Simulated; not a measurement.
Geometry relaxation, with input and output: TiSi₁₆ (part 2 of 2)

The same run, continued: TiSi₁₆ (defect cell, 17 atoms in the cell); DFT PBE, scalar-relativistic, plane waves, PAW, PAW set soft_1, no spin polarisation; cutoff 420 eV, 2×2×2 k-mesh, Fermi–Dirac smearing of 0.05 eV. It belongs to a series of runs on one base structure; here: start relaxed.

Geometry of the input (Å; fractional positions):
```
0.0000  5.4300  5.4300
5.4300  0.0000  5.4300
5.4300  5.4300  0.0000
Si 0.0000  0.0000  0.0000
Si 0.1250  0.1250  0.1250
Si -0.0000  0.0000  0.5000
Si 0.1250  0.1250  0.6250
Si -0.0000  0.5000  0.0000
Si 0.1250  0.6250  0.1250
Si -0.0000  0.5000  0.5000
Si 0.1250  0.6250  0.6250
Si 0.5000  -0.0000  0.0000
Si 0.6250  0.1250  0.1250
Si 0.5000  0.0000  0.5000
Si 0.6250  0.1250  0.6250
Si 0.5000  0.5000  0.0000
Si 0.6250  0.6250  0.1250
Si 0.5000  0.5000  0.5000
Si 0.6250  0.6250  0.6250
Ti 0.7518  0.7411  0.2515
```

**Output, continued**
```
--- Forces (eV/Å), atoms counted from 1 ---
  atom   1  Si    -0.00287548     0.00632517     0.01397776
  atom   2  Si    -0.00106490    -0.00407574     0.00514043
  atom   3  Si    -0.00146669     0.00092272    -0.00142631
  atom   4  Si     0.00338168     0.00046418     0.00330706
  atom   5  Si     0.00748583    -0.00579965     0.00163860
  atom   6  Si     0.00710152    -0.01372502    -0.02764600
  atom   7  Si     0.00529244    -0.00156867     0.00558026
  atom   8  Si    -0.00509181     0.00642504    -0.00518750
  atom   9  Si    -0.00659838    -0.00573943    -0.00683632
  atom  10  Si    -0.01725281     0.01101881    -0.01682767
  atom  11  Si     0.01460274     0.00606016    -0.00284625
  atom  12  Si     0.00508607    -0.00394949    -0.00102612
  atom  13  Si    -0.00011503    -0.00058788    -0.00009735
  atom  14  Si     0.00895588     0.02359694     0.00941580
  atom  15  Si     0.00160933    -0.00606326     0.00713701
  atom  16  Si    -0.02786899    -0.01351702     0.00735878
  atom  17  Ti     0.00881826     0.00021311     0.00833755
  max |Σ_I F_I| component: 3.42e-7 eV/Å
--- Band table (eV; the first three rows and the last of 8) ---
  k-point 0: bands = ["-49.1634", "-25.5504", "-25.5503", "-25.5500", "-5.0645", "-2.8619", "-2.6299", "-2.6284", "-2.6279", "-1.0871", "-0.9155", "-0.9143", "-0.9138", "-0.9073", "-0.9070", "-0.0889", "-0.0412", "-0.0405", "-0.0391", "3.9014", "3.9020", "3.9020", "4.1981", "4.1985", "4.2000", "4.9514", "4.9518", "5.1330", "5.1333", "5.1334", "5.8665", "5.8667", "5.8686", "6.6005", "6.6013", "6.6031", "7.1872", "7.1900", "7.1917", "7.4921", "7.4934", "7.8378", "8.4410", "8.4420", "8.4441", "8.4930", "8.8267", "8.8305", "8.8331", "9.1534", "9.1543", "10.2783", "10.2788", "10.2796", "10.2967"]
  k-point 1: bands = ["-49.1634", "-25.5504", "-25.5503", "-25.5500", "-4.3589", "-4.1439", "-2.5609", "-2.3319", "-2.3262", "-2.2546", "-2.2039", "-2.2000", "0.3423", "0.4140", "0.4177", "0.5583", "0.5627", "0.6249", "2.6890", "2.9180", "3.1558", "3.1600", "3.2696", "3.4616", "3.5018", "3.5052", "4.2679", "4.2693", "4.7264", "4.7282", "4.8046", "4.8974", "5.6176", "5.6183", "6.2234", "6.2260", "7.3157", "7.6255", "7.6303", "8.0381", "8.0384", "8.3937", "8.8106", "8.8964", "8.8999", "8.9025", "9.8183", "9.9427", "9.9471", "10.5483", "10.5534", "10.8199", "10.8230", "11.3689", "11.3697"]
  k-point 2: bands = ["-49.1634", "-25.5504", "-25.5503", "-25.5500", "-4.3566", "-4.1467", "-2.5614", "-2.3295", "-2.3274", "-2.2548", "-2.2027", "-2.2010", "0.3406", "0.4150", "0.4164", "0.5599", "0.5617", "0.6277", "2.6882", "2.9164", "3.1559", "3.1573", "3.2697", "3.4623", "3.5024", "3.5037", "4.2700", "4.2705", "4.7246", "4.7248", "4.8114", "4.8930", "5.6198", "5.6204", "6.2222", "6.2234", "7.3170", "7.6287", "7.6310", "8.0396", "8.0399", "8.3945", "8.8131", "8.8946", "8.8955", "8.9046", "9.8173", "9.9441", "9.9459", "10.5479", "10.5503", "10.8204", "10.8226", "11.3682", "11.3682"]
  k-point 7: bands = ["-49.1634", "-25.5504", "-25.5503", "-25.5500", "-4.3598", "-4.1427", "-2.5607", "-2.3317", "-2.3274", "-2.2544", "-2.2032", "-2.2006", "0.3437", "0.4149", "0.4174", "0.5591", "0.5621", "0.6230", "2.6887", "2.9181", "3.1565", "3.1596", "3.2694", "3.4615", "3.5025", "3.5049", "4.2679", "4.2690", "4.7274", "4.7293", "4.8013", "4.9001", "5.6172", "5.6174", "6.2247", "6.2263", "7.3136", "7.6249", "7.6283", "8.0376", "8.0379", "8.3945", "8.8090", "8.8989", "8.9014", "8.9020", "9.8181", "9.9437", "9.9471", "10.5498", "10.5532", "10.8213", "10.8227", "11.3691", "11.3697"]
--- Relaxed structure (4 steps of the walk, 4 accepted, 0 SCFs on fresh bases) ---
  F+E_penalty+E_count = -12670.27639394 eV   max|allowed force component| = 2.787e-2 eV/Å
  atoms:
    - { symbol: Si, position: [0.0032603544281142073, 0.003142818667279508, -0.003459697455577752] }
    - { symbol: Si, position: [0.12363893603789158, 0.12281090660220659, 0.12946527990012996] }
    - { symbol: Si, position: [0.0001322624850425431, -0.0008573685248200585, 0.5000983225965423] }
    - { symbol: Si, position: [0.12365977000083418, 0.12271755610416592, 0.6236268971135885] }
    - { symbol: Si, position: [0.0038531550042866236, 0.4956990063644958, -0.0033072761758843883] }
    - { symbol: Si, position: [0.13708213204043232, 0.6207060842632122, 0.1210892031646319] }
    - { symbol: Si, position: [0.0036658785898835144, 0.49557454983041993, 0.5036699679651114] }
    - { symbol: Si, position: [0.12372790934850642, 0.6284903436434424, 0.6237052677760608] }
    - { symbol: Si, position: [0.4965612955873646, 0.0034466636116008698, -0.0034722520983731797] }
    - { symbol: Si, position: [0.6210006587025632, 0.13679930939817206, 0.12098270630652364] }
    - { symbol: Si, position: [0.49657678153878393, 0.0031209256282428155, 0.5032428385738573] }
    - { symbol: Si, position: [0.6294994220767569, 0.12280339797036077, 0.6236092070789561] }
    - { symbol: Si, position: [0.5000952267495831, 0.49989278115648833, 0.00010271509551879054] }
    - { symbol: Si, position: [0.6210761298442209, 0.6208762068543594, 0.1210772569622437] }
    - { symbol: Si, position: [0.49671635583590545, 0.4956887950416671, 0.5038485122740615] }
    - { symbol: Si, position: [0.6210937624372125, 0.6206925546386716, 0.6370853207456797] }
    - { symbol: Ti, position: [0.7501168692926188, 0.7494520687500354, 0.2501006301769302] }
```

**Trajectory as extended XYZ (Å, eV, eV/Å), 4 frames, from step=1 to step=4**
```
17
Lattice="0.0000 5.4300 5.4300 5.4300 0.0000 5.4300 5.4300 5.4300 0.0000" Properties=species:S:1:pos:R:3:forces:R:3 step=1 energy=-12669.89313
Si    0.0000    0.0000    0.0000    0.0010  -0.0209   0.5617
Si    1.3575    1.3575    1.3575    0.2322   0.2442  -0.2459
Si    2.7150    2.7150    0.0000    0.0083  -0.0054   0.0080
Si    4.0725    4.0725    1.3575   -0.2398  -0.2300  -0.2397
Si    2.7150    0.0000    2.7150   -0.7726   0.0285  -0.0176
Si    4.0725    1.3575    4.0725   -1.0233   1.0316   1.0566
Si    5.4300    2.7150    2.7150   -0.0328   0.7058  -0.0335
Si    6.7875    4.0725    4.0725    0.2512  -0.2554   0.2516
Si    0.0000    2.7150    2.7150    0.0158  -0.6130   0.0172
Si    1.3575    4.0725    4.0725    0.7207  -0.7175   0.7204
Si    2.7150    5.4300    2.7150    0.5580  -0.0199   0.0014
Si    4.0725    6.7875    4.0725   -0.2456   0.2437   0.2320
Si    2.7150    2.7150    5.4300   -0.0058   0.0071  -0.0058
Si    4.0725    4.0725    6.7875   -1.1666  -1.1979  -1.1674
Si    5.4300    5.4300    5.4300   -0.0180   0.0296  -0.7679
Si    6.7875    6.7875    6.7875    1.0467   1.0215  -1.0139
Ti    5.3894    5.4475    8.1060    0.6702  -0.2521   0.6426
17
Lattice="0.0000 5.4300 5.4300 5.4300 0.0000 5.4300 5.4300 5.4300 0.0000" Properties=species:S:1:pos:R:3:forces:R:3 step=2 energy=-12670.25261
Si   -0.0007   -0.0022    0.0263   -0.0010   0.0055   0.1425
Si    1.3712    1.3762    1.3362   -0.0279  -0.0357   0.0376
Si    2.7129    2.7153   -0.0020   -0.0079   0.0041  -0.0076
Si    4.0513    4.0572    1.3365    0.0333   0.0258   0.0331
Si    2.6814    0.0035    2.7126   -0.1629  -0.0061   0.0069
Si    4.0411    1.3896    4.1048   -0.2821   0.2726   0.2452
Si    5.4256    2.7474    2.7106    0.0088   0.1507   0.0088
Si    6.8030    4.0551    4.0881   -0.0413   0.0436  -0.0415
Si    0.0012    2.6856    2.7164   -0.0027  -0.1450  -0.0030
Si    1.3897    4.0400    4.1047    0.1695  -0.1822   0.1704
Si    2.7410    5.4279    2.7144    0.1425   0.0053  -0.0012
Si    4.0510    6.8062    4.0863    0.0374  -0.0354  -0.0277
Si    2.7157    2.7159    5.4306    0.0123  -0.0047   0.0118
Si    4.0421    4.0409    6.7570   -0.3233  -0.2984  -0.3227
Si    5.4276    5.4336    5.3964    0.0071  -0.0062  -0.1619
Si    6.8198    6.8197    6.7560    0.2415   0.2698  -0.2787
Ti    5.4155    5.4357    8.1311    0.1967  -0.0638   0.1881
17
Lattice="0.0000 5.4300 5.4300 5.4300 0.0000 5.4300 5.4300 5.4300 0.0000" Properties=species:S:1:pos:R:3:forces:R:3 step=3 energy=-12670.27639
Si   -0.0017   -0.0011    0.0348   -0.0029   0.0064   0.0141
Si    1.3699    1.3744    1.3382   -0.0011  -0.0041   0.0052
Si    2.7109    2.7163   -0.0039   -0.0015   0.0009  -0.0015
Si    4.0526    4.0578    1.3378    0.0034   0.0005   0.0034
Si    2.6737    0.0030    2.7126    0.0073  -0.0058   0.0017
Si    4.0279    1.4019    4.1148    0.0070  -0.0136  -0.0275
Si    5.4259    2.7548    2.7109    0.0053  -0.0014   0.0056
Si    6.7994    4.0586    4.0845   -0.0051   0.0065  -0.0052
Si   -0.0001    2.6775    2.7150   -0.0066  -0.0059  -0.0069
Si    1.3998    4.0290    4.1149   -0.0172   0.0110  -0.0168
Si    2.7496    5.4290    2.7134    0.0147   0.0061  -0.0029
Si    4.0530    6.8044    4.0850    0.0051  -0.0040  -0.0011
Si    2.7150    2.7161    5.4299   -0.0001  -0.0006  -0.0001
Si    4.0288    4.0299    6.7438    0.0088   0.0234   0.0093
Si    5.4275    5.4331    5.3888    0.0016  -0.0061   0.0069
Si    6.8297    6.8319    6.7429   -0.0277  -0.0134   0.0073
Ti    5.4276    5.4312    8.1427    0.0091   0.0001   0.0086
17
Lattice="0.0000 5.4300 5.4300 5.4300 0.0000 5.4300 5.4300 5.4300 0.0000" Properties=species:S:1:pos:R:3:forces:R:3 step=4 energy=-12670.27639
Si   -0.0017   -0.0011    0.0348   -0.0029   0.0063   0.0140
Si    1.3699    1.3744    1.3382   -0.0011  -0.0041   0.0051
Si    2.7109    2.7163   -0.0039   -0.0015   0.0009  -0.0014
Si    4.0526    4.0578    1.3378    0.0034   0.0005   0.0033
Si    2.6737    0.0030    2.7126    0.0075  -0.0058   0.0016
Si    4.0279    1.4019    4.1148    0.0071  -0.0137  -0.0276
Si    5.4259    2.7548    2.7109    0.0053  -0.0016   0.0056
Si    6.7994    4.0586    4.0845   -0.0051   0.0064  -0.0052
Si   -0.0001    2.6775    2.7150   -0.0066  -0.0057  -0.0068
Si    1.3998    4.0290    4.1149   -0.0173   0.0110  -0.0168
Si    2.7496    5.4290    2.7134    0.0146   0.0061  -0.0028
Si    4.0530    6.8044    4.0850    0.0051  -0.0039  -0.0010
Si    2.7150    2.7161    5.4299   -0.0001  -0.0006  -0.0001
Si    4.0288    4.0299    6.7438    0.0090   0.0236   0.0094
Si    5.4275    5.4331    5.3888    0.0016  -0.0061   0.0071
Si    6.8297    6.8319    6.7429   -0.0279  -0.0135   0.0074
Ti    5.4276    5.4312    8.1427    0.0088   0.0002   0.0083
```

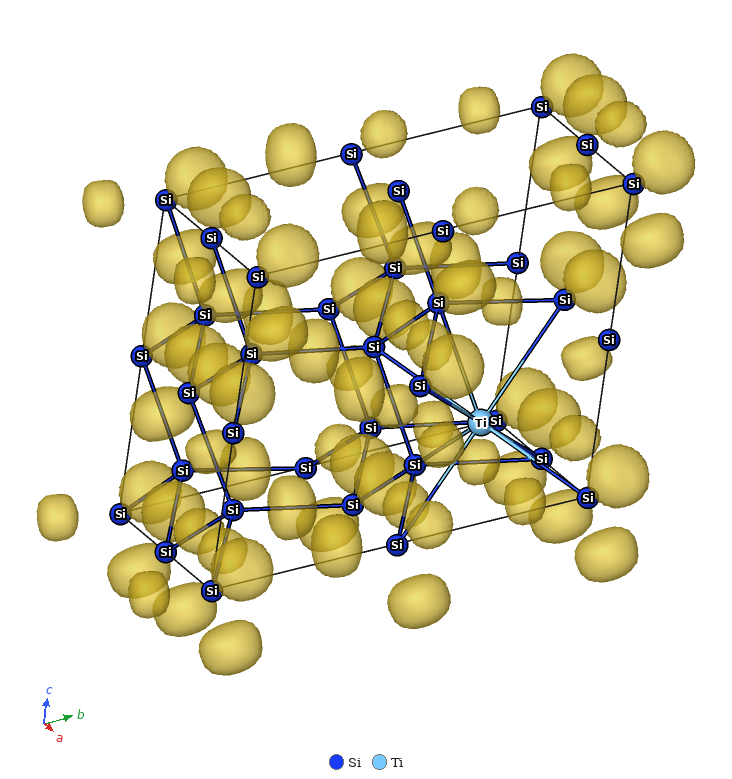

Isosurface of the ELF at 0.85 (yellow), seen slightly off an axis. Only the valence region is drawn (cores and ρ < 0.01 e/Å³ removed). Sticks mark near contacts. The outline is the calculation cell. Values along some short contacts: Si–Si (2.28 Å): the ELF peaks at about 0.95 between the atoms, which marks a shared electron pair. Ti–Si (2.42 Å): the ELF is about 0.35 at the midpoint. The fields are those of the smooth PAW valence density.

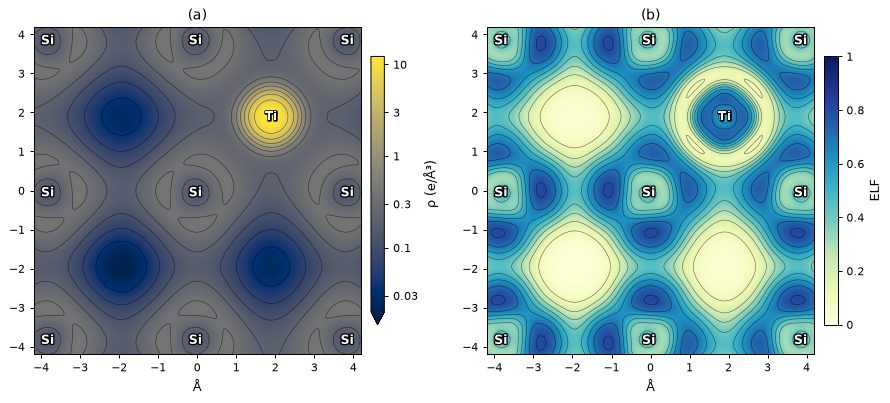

(a) valence pseudo-density; (b) ELF on the (011) plane of the calculation cell. Atoms in the plane: Si and Ti. Ti–Si (2.75 Å): the density is about 0.26 e/Å³ at the midpoint; the ELF is about 0.35 at the midpoint. Away from the nuclei the density in this plane falls to 0.02 e/Å³ at its lowest. The strong features right at Ti lie inside the PAW spheres (semicore, d or f shells) and say nothing about bonding.

Time and hardware: the PBE relaxation behind this (17 atoms in its input) took 22 s on one thread of Intel Xeon Platinum 8488C (Sapphire Rapids), with a peak memory of 0.63 GiB. Launch command: `dft run input.yaml --threads 1 --pin off --max-ram 3072MiB --backend cpu --events-out ev --progress --plain --runs-dir out`. The host was shared, so the time is rough. The program was a development build.
